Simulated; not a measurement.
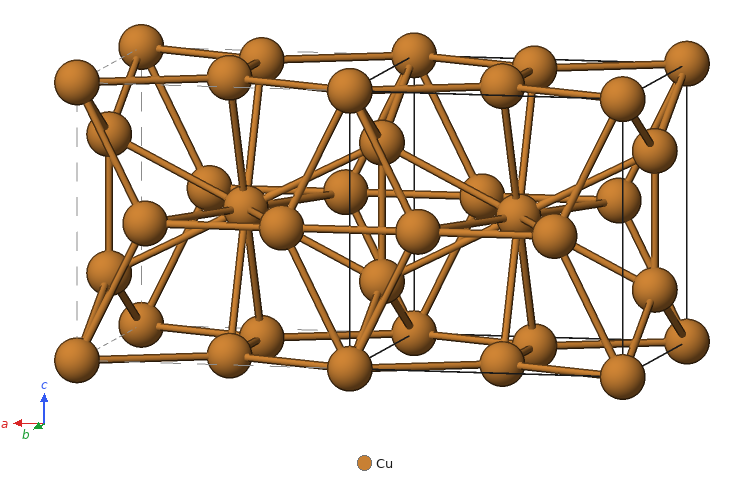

Ball-and-stick representation of a periodic structure, projected from a general direction. The picture spans 2×1×1 cells, one conventional unit cell being drawn with solid lines.

Explain the picture.

- The element is copper.
- The lattice is primitive cubic and the space group Pm-3n (No. 223).
- The arrangement is known as β-tungsten (A15) type.
- The cell holds eight atoms.
- The numbers of neighbours within bonding distance are Cu 6 to 12 (mean 7.5). Some metal-metal contacts may not be counted.

The model was built from a textbook structure type filled with this element (whether it is the usual form wasn't checked). The geometry was optimised with DFT PBEsol, scalar-relativistic, plane waves, PAW.

Run time: the PBEsol cell relaxation behind this (8 atoms in its input) took 63 s on one thread (processor not recorded). The program was a development build.
